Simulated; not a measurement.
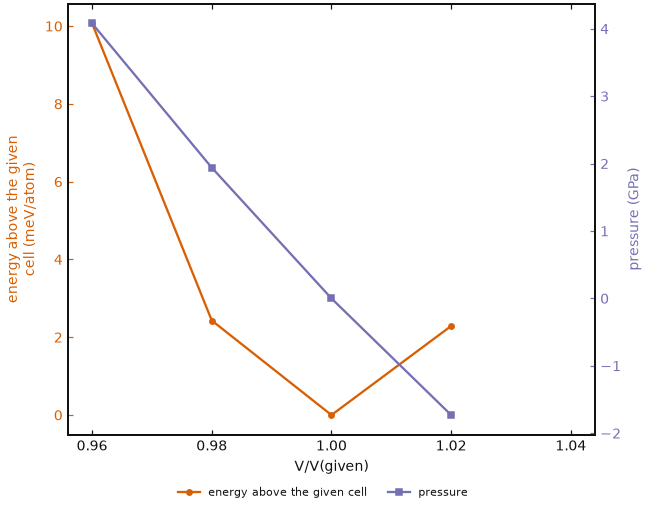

The picture above shows the energy above the given cell and pressure against V/V(given) for ScAs, space group Fm-3m (No. 225) (cell built by us, not taken from a database).

Cell as given: a = 3.871 Å, b = 3.871 Å, c = 3.871 Å, α = 60.00°, β = 60.00°, γ = 60.00°; 2 atoms.

How it was computed, with an electronic-structure code: plane-wave density functional theory, PAW datasets, Gaussian smearing 0.05 eV: equation of state, the given zero-pressure cell scaled in volume with shape and atoms relaxed (as far as symmetry leaves them free). Level: r2SCAN, no spin polarisation. The state reached is without moments.

exact exchange fraction 0; fraction rule fixed; exchange screening 0 1/Å; wave cutoff 500 eV; k mesh 8×8×8.

V(given) is 20.50 Å³/atom.

The point at V/V(given) 1.04 is left out of the plot. What does the calculation give there?

```csv
V/V(given),energy above the given cell (meV/atom),pressure (GPa)
1.04,8.75,-3.28
```

Timing: 5 of the runs behind this (r2SCAN single point; inputs of 2 atoms) took 1 to 1.3 s of wall time each (median 1.2 s), on 4 threads of Arm Neoverse V1. The hosts were shared with other jobs. The program was a development build.
